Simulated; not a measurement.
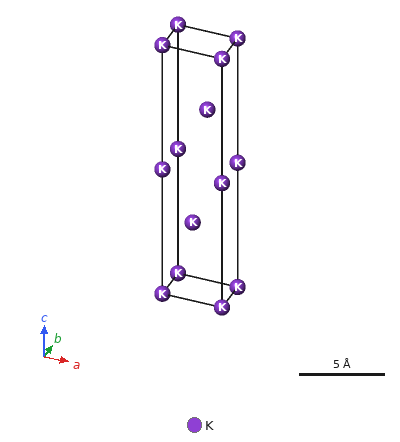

*The starting structure (ball-and-stick view of the cell of the calculation, seen slightly off an axis).*

K: geometry relaxation

- system: K (4 atoms in the cell)
- method: DFT, PBE, PAW with the program's default frozen-core files, scalar-relativistic, no spin polarisation

The structure was built on a prototype by a generator; it need not be a known phase. It belongs to a series of runs on one base structure; here: cell relaxed at zero pressure.

## Output
```
Engine: dft, aarch64-unknown-linux-gnu
Pseudopotentials: kind: paw
Pseudopotential: K, paw, valence charge 9, recommended cutoff 420 eV (normal), K.paw
Functional definition: PBE
  parameter kappa = 0.804
  parameter beta = 0.06672455060314922
  exchange = pbe_x(kappa = kappa, mu = beta*pi^2/3)
  correlation = pbe_c(beta = beta)
Crystal: 4 atoms, lattice volume = 294.968 Å³
Basis set: ecut = 420 eV, 5733 PW (Γ), exchange–correlation on 64×64×216 points (8 copies of the dense FFT grid, shifted against one another)
Bands: 22, of which v1, the nominal top of the filled ones, is band 18 counted from 1 (17 counted from 0)
Symmetry: 24 space group operations
Space group: P63/mmc (ITA 194), of the structure as read, at distance tolerance 6.7e-5 Å
k-points: 20 of 192
Non-local potential: K, projectors of the file, l = 0: 3, l = 1: 2, l = 2: 2
PAW form: soft (Blöchl's): semilocal exchange-correlation on the pseudo side does not see the compensation charge
PAW one-centre angular grid: K, 110 points (default); XC on 64 Gauss nodes
Initial density: superposition of atomic densities (neutral atoms: chi_scale 0, normalization atom), corrected by the library's trained network
Initial wavefunctions: pseudopotential atomic-orbital guess
Functional: x = pbe(κ = 0.804, μ = 0.2195149727645171), c = pbe(β = 0.06672455060314922)
SCF iter   1: F=—  HF=-6151.185664 eV  |F-HF|=—  |Δ(HF+E_count)|=         —  Δρ=3.55e-4  dr2=4.94e-4  ethr=1.77e-3  ⟨swp⟩=6.7  Hψ=2280  notcnv=0
preconditioner: auto → Kerker (q_TF=auto, 1.922 Å⁻¹)  [metal: Δε(μ)=0.126 eV  Ē_g=1.882 eV  σ=0.100 eV  W_gap=0.30  n_scr=38 (ndim 8)  ℏωp=4.3 eV  f_vac=0.000  D(μ)=3.22/eV (n_scr^D=6)]
SCF iter   2: F=—  HF=-6151.185817 eV  |F-HF|=—  |Δ(HF+E_count)|=   1.53e-4  Δρ=2.04e-4  dr2=1.99e-4  ethr=1.37e-6  ⟨swp⟩=2.5  Hψ=996  notcnv=0
SCF iter   3: F=—  HF=-6151.186028 eV  |F-HF|=—  |Δ(HF+E_count)|=   2.11e-4  Δρ=5.75e-5  dr2=2.02e-5  ethr=5.52e-7  ⟨swp⟩=2.0  Hψ=729  notcnv=0
SCF iter   4: F=—  HF=-6151.186183 eV  |F-HF|=—  |Δ(HF+E_count)|=   1.54e-4  Δρ=1.84e-5  dr2=2.40e-6  ethr=5.62e-8  ⟨swp⟩=1.8  Hψ=483  notcnv=0
SCF iter   5: F=—  HF=-6151.186184 eV  |F-HF|=—  |Δ(HF+E_count)|=   1.08e-6  Δρ=7.68e-6  dr2=4.26e-7  ethr=6.66e-9  ⟨swp⟩=2.6  Hψ=735  notcnv=0
SCF iter   6: F=-6151.186184 eV  HF=-6151.186184 eV  |F-HF|=2.59e-9  |Δ(HF+E_count)|=   1.60e-7  Δρ=3.08e-6  dr2=7.45e-8  ethr=2.78e-10  ⟨swp⟩=3.9  Hψ=1372  notcnv=0
SCF 1 converged in 6 iterations: F = -6151.186184 eV  dr2 = 7.45e-8
  greatest PAW one-centre occupation: 0.988 electrons in one spin orbital (limit 2), on the K atom at site 1 (counted from 0), in its partial waves of l = 0
relax step   1: F+E_penalty+E_count = -6151.18618401 eV  Δ(F+E_penalty+E_count) = +0.000e0 eV  max|allowed force component| = 6.577e-18 eV/Å  Δτ_max = 0.0000 Å  P = +0.024 GPa  Ω = 294.968 Å³  (6 SCF iters, dr2 threshold 1.00e-7 eV, accepted)
Initial density: handed on by an earlier stage of this run
Initial wavefunctions: pseudopotential atomic-orbital guess (no wavefunctions were taken with the density)
iter 1 solved again at ethr=1.39e-8 eV; its pass at ethr=3.10e-3 eV (dr2=5.02e-6 eV) is discarded
SCF iter   1: F=—  HF=-6151.186031 eV  |F-HF|=—  |Δ(HF+E_count)|=         —  Δρ=3.10e-6  dr2=7.40e-8  ethr=1.39e-8  ⟨swp⟩=4.3  Hψ=3784  notcnv=0
SCF iter   2: F=—  HF=-6151.186184 eV  |F-HF|=—  |Δ(HF+E_count)|=   1.53e-4  Δρ=2.14e-6  dr2=4.79e-8  ethr=2.06e-10  ⟨swp⟩=1.8  Hψ=472  notcnv=0
SCF iter   3: F=—  HF=-6151.186184 eV  |F-HF|=—  |Δ(HF+E_count)|=   4.07e-9  Δρ=6.66e-7  dr2=1.27e-9  ethr=1.33e-10  ⟨swp⟩=1.9  Hψ=484  notcnv=0
SCF iter   4: F=—  HF=-6151.186184 eV  |F-HF|=—  |Δ(HF+E_count)|=  1.17e-10  Δρ=1.36e-7  dr2=1.02e-10  ethr=3.54e-12  ⟨swp⟩=2.0  Hψ=501  notcnv=0
SCF iter   5: F=-6151.186184 eV  HF=-6151.186184 eV  |F-HF|=2.73e-12  |Δ(HF+E_count)|=  4.64e-11  Δρ=4.43e-8  dr2=1.73e-11  ethr=1.00e-12  ⟨swp⟩=5.2  Hψ=1499  notcnv=0
SCF 2 converged in 5 iterations: F = -6151.186184 eV  dr2 = 1.73e-11
relax step   2: F+E_penalty+E_count = -6151.18618402 eV  Δ(F+E_penalty+E_count) = -1.010e-8 eV  max|allowed force component| = 6.361e-18 eV/Å  Δτ_max = 0.0000 Å  P = +0.024 GPa  Ω = 294.968 Å³  stress off target by 3.32e-2 GPa  SCF on the basis re-selected at this cell (its energy is not comparable with the rows above)  (5 SCF iters)
```

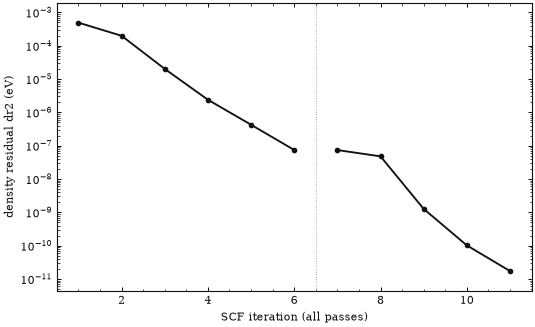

*Convergence of the self-consistent field: density residual dr2 against the SCF iteration. The dotted lines part the SCF passes of the relaxation: geometry steps, rejected trials and re-solves on a re-selected basis.*

The passes take 6 and 5 iterations.

```
basis re-selected at this cell: Δ(F+E_penalty+E_count) = -1.010e-8 eV, ΔP = +0.000 GPa vs the last step (what re-selecting the basis moved, of the pressure what is left beyond the Pulay correction that the steps carried, after the strain that the cell walked since its last selection, with what the two solves' SCF thresholds leave and, on support functions, any second-order correction that the steps lacked; it is no measure of the basis error at this ecutwfc). This SCF's stress stands 3.32e-2 GPa from its target on what of the cell is left free (relax.cell.stress_tol is 5.00e-2 GPa) and its largest allowed force component is 6.36e-18 eV/Å (relax.f_tol is 5.00e-3 eV/Å): within both
SCF converged after 5 iterations
Free energy (F): -6151.186184 eV
Harris-Foulkes:  -6151.186184 eV  (|F-HF|=2.73e-12)
Internal energy: -6151.080605 eV  (E = F + TS)
E sigma→0 (E₀):  -6151.133395 eV
Entropy (-TS):   -0.105579 eV (-26.395 meV/atom)
Fermi energy:    1.742494 eV
--- Per-component energies (eV) ---
  E_band       = -571.660346
  E_kinetic    = 1008.921944
  E_local      = -3020.703291  (includes V_loc(G=0)·N_el)
  E_nonlocal   = 51.739250
  E_hartree    = 1078.095118
  E_xc         = -535.081413
  E_vxc        = -652.223940  (∫ρ·V_xc dr)
  E_paw        = -3127.391099  (= ΣΔE_a)
  E_vpaw       = -115.584448  (= ΣTr[D̂ρ^β])
  E_aug_tail   = -0.000013  (compensation charges beyond the density's cutoff)
  E_ewald      = -1606.661101
  E_smearing   = -0.105579  (= −TS)
  E_closure    = -0.000000  (closes the sum)
  Σ components = -6151.186184   (vs F -6151.186184, Δ=0.00e0)
--- Forces (eV/Å), atoms counted from 1 ---
  atom   1  K     -0.00000000     0.00000000    -0.00000000
  atom   2  K     -0.00000000    -0.00000000     0.00000000
  atom   3  K      0.00000000    -0.00000000     0.00000000
  atom   4  K     -0.00000000     0.00000000     0.00000000
  max |Σ_I F_I| component: 8.67e-19 eV/Å
--- Stress (GPa, compression-positive) ---
        0.033201      -0.000000       0.000000
       -0.000000       0.033201      -0.000000
       -0.000000      -0.000000       0.006036
  P = ⅓ Tr σ = 0.0241 GPa (0.241 kbar)
--- Band table (eV; the first three rows and the last of 20) ---
  k-point 0: bands = ["-30.3743", "-30.3726", "-30.3722", "-30.3705", "-13.8925", "-13.8599", "-13.8589", "-13.8354", "-13.8354", "-13.8308", "-13.8308", "-13.8306", "-13.8306", "-13.8259", "-13.8259", "-13.8258", "-0.4033", "0.3137", "0.3141", "2.0872", "2.3137", "4.5063"]
  k-point 1: bands = ["-30.3741", "-30.3734", "-30.3714", "-30.3708", "-13.8881", "-13.8760", "-13.8427", "-13.8348", "-13.8348", "-13.8330", "-13.8330", "-13.8303", "-13.8283", "-13.8283", "-13.8266", "-13.8266", "-0.3213", "-0.0787", "0.8394", "1.4726", "2.9769", "3.7539"]
  k-point 2: bands = ["-30.3738", "-30.3723", "-30.3718", "-30.3703", "-13.8893", "-13.8611", "-13.8603", "-13.8424", "-13.8377", "-13.8361", "-13.8357", "-13.8331", "-13.8325", "-13.8323", "-13.8271", "-13.8271", "-0.2415", "0.4666", "0.4671", "2.2551", "2.3945", "4.5177"]
  k-point 19: bands = ["-30.3701", "-30.3701", "-30.3695", "-30.3695", "-13.8802", "-13.8793", "-13.8750", "-13.8739", "-13.8640", "-13.8630", "-13.8592", "-13.8544", "-13.8484", "-13.8441", "-13.8411", "-13.8396", "2.3640", "2.3647", "2.5311", "2.5574", "3.0801", "3.1611"]
--- Relaxed structure (1 steps of the walk, 1 accepted, 1 SCFs on fresh bases) ---
  F+E_penalty+E_count = -6151.18618402 eV   max|allowed force component| = 6.361e-18 eV/Å   (the final SCF, on the basis selected at the relaxed cell)
  cell:  # Å, volume = 294.9680 Å³
    - [4.714695369770169, 0.0, 0.0]
    - [-2.3573476848850845, 4.083045961325834, 0.0]
    - [0.0, 0.0, 15.3227599518]
  atoms:
    - { symbol: K, position: [0.0, 0.0, 0.0] }
    - { symbol: K, position: [0.0, 0.0, 0.4999999999999999] }
    - { symbol: K, position: [0.3333333333333333, 0.6666666666666667, 0.24999999999999994] }
    - { symbol: K, position: [0.6666666666666667, 0.3333333333333333, 0.7499999999999998] }
```

## Trajectory as extended XYZ (Å, eV, eV/Å), 2 frames, from step=1 to step=2
```
4
Lattice="4.7147 0.0000 0.0000 -2.3573 4.0830 0.0000 0.0000 0.0000 15.3228" Properties=species:S:1:pos:R:3:forces:R:3 step=1 energy=-6151.18618 pressure_GPa=0.02
K     0.0000    0.0000    0.0000    0.0000   0.0000   0.0000
K     0.0000    0.0000    7.6614    0.0000   0.0000   0.0000
K     0.0000    2.7220    3.8307    0.0000   0.0000   0.0000
K     2.3573    1.3610   11.4921    0.0000   0.0000   0.0000
4
Lattice="4.7147 0.0000 0.0000 -2.3573 4.0830 0.0000 0.0000 0.0000 15.3228" Properties=species:S:1:pos:R:3:forces:R:3 step=2 energy=-6151.18618 pressure_GPa=0.02
K     0.0000    0.0000    0.0000    0.0000   0.0000   0.0000
K     0.0000    0.0000    7.6614    0.0000   0.0000   0.0000
K     0.0000    2.7220    3.8307    0.0000   0.0000   0.0000
K     2.3573    1.3610   11.4921    0.0000   0.0000   0.0000
```

This output came from the following input.

## The input
```yaml
crystal:
  lattice:
    - [4.7146953698, 0.0, 0.0]
    - [-2.3573476849, 4.0830459613, 0.0]
    - [0.0, 0.0, 15.3227599518]
  atoms:
    - { symbol: K, position: [0.0, 0.0, 0.0] }
    - { symbol: K, position: [0.0, 0.0, 0.5] }
    - { symbol: K, position: [0.3333333333, 0.6666666667, 0.25] }
    - { symbol: K, position: [0.6666666667, 0.3333333333, 0.75] }
kpoints:
  mp_grid: { grid: [8, 8, 3] }
scf:
  occupations: { method: fermi_dirac, width: 0.1 }
hamiltonian:
  xc: pbe
  pseudopotentials: { kind: paw }
output:
  forces: true
  stress: true
relax:
  f_tol: 0.005
  max_steps: 40
  cell: {}
```

Run as:
```bash
dft run input.yaml --threads 1 --pin off --max-ram 3072MiB --backend cpu --events-out ev --progress --plain --runs-dir out
```

## Summary

```tsv
quantity	value
outcome	converged
space group (tolerance 0.01 Å)	P6₃/mmc (194)
electrons treated	36
free energy	−6151.1862 eV
Fermi energy	1.742 eV
pressure	0.02 GPa
final volume	294.97 Å³
largest force (length of the vector) at the end	under 0.001 eV/Å
final cell	a = 4.715 Å, b = 4.715 Å, c = 15.323 Å, α = 90.00°, β = 90.00°, γ = 120.00°
hardware	1 thread of Arm Neoverse V2, 24 GiB of memory available, shared host
wall time	10 s
peak memory	0.47 GiB
```
